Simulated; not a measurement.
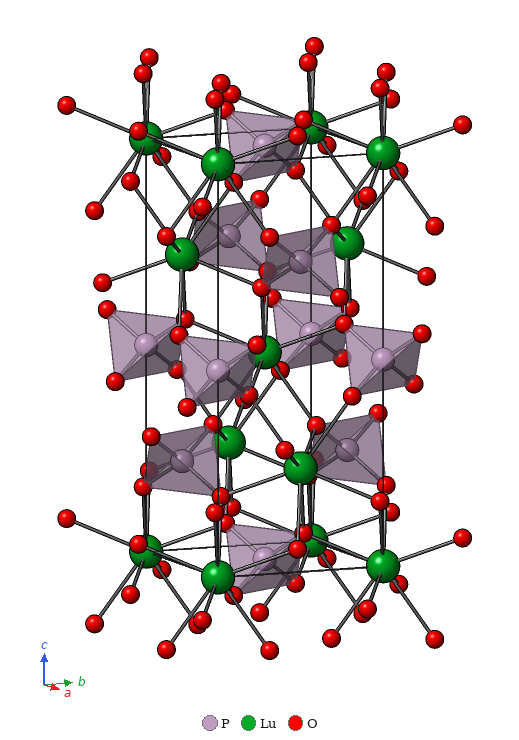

View slightly off an axis, drawn as a polyhedral model. Lines trace the edges of the conventional unit cell. Some atoms of the next cells are drawn as well.

LuPO$_{4}$, space group I4_1/a (No. 88), a = 4.804 Å, b = 4.804 Å, c = 11.161 Å, α = 90.00°, β = 90.00°, γ = 90.00°. The starting point was a structure type known for this compound. Earlier steps of the study may have refined or changed the cell and positions. A calculation with the program used it as input.

This one geometry was computed with an electronic-structure code (DFT, plane waves, PAW) at five levels of theory: LDA, PBE, PBE with spin-orbit coupling, r2SCAN and PBEsol.

Question: Which level gives the highest pressure at this volume, and what does that say about its equilibrium volume?

Answer: Highest: PBE (0.0 GPa) and PBE with spin-orbit coupling (-0.1 GPa), which points to the largest equilibrium volume. Lowest, with the smallest volume: LDA (-12.4 GPa). Levels within 0.5 GPa of each other can't be told apart.

Question: How does the band gap change with the level of theory?

Answer: LDA: a gap of 5.62 eV on the k-mesh; PBEsol: a gap of 5.70 eV on the k-mesh; PBE with spin-orbit coupling: a gap of 5.80 eV on the k-mesh; PBE: a gap of 5.81 eV, indirect; r2SCAN: a gap of 6.43 eV on the k-mesh.

Question: Collect the results in a table.

Answer:
| level | cutoff (eV) | k-mesh of the run's cell | gap (eV) | pressure (GPa) |
| --- | --- | --- | --- | --- |
| LDA | 420 | 8×8×8 | 5.62 | -12.4 |
| PBE | 420 | 8×8×8 | 5.81 | 0.0 |
| PBE with spin-orbit coupling | 420 | 8×8×8 | 5.80 | -0.1 |
| r2SCAN | 500 | 8×8×8 | 6.43 | -6.7 |
| PBEsol | 420 | 8×8×8 | 5.70 | -6.2 |

Gaps are taken on the k-mesh, the band path or extra points of each run.

Wall time of the runs with 12 atoms in the input: LDA single point, 16 s; PBEsol single point, 16 s; r2SCAN single point, 30 s; PBE single point, 67 s; PBE single point with spin-orbit coupling, 2.5 min. They ran on 4 threads of Intel Xeon Platinum 8259CL (Skylake/Cascade Lake). Launch command: `dft run input.yaml --threads 4 --pin off --max-ram 8192MiB --backend cpu --events-out ev --progress --plain --runs-dir out`. Each time covers all that its run computed. The hosts were shared with other jobs. The program was a development build.
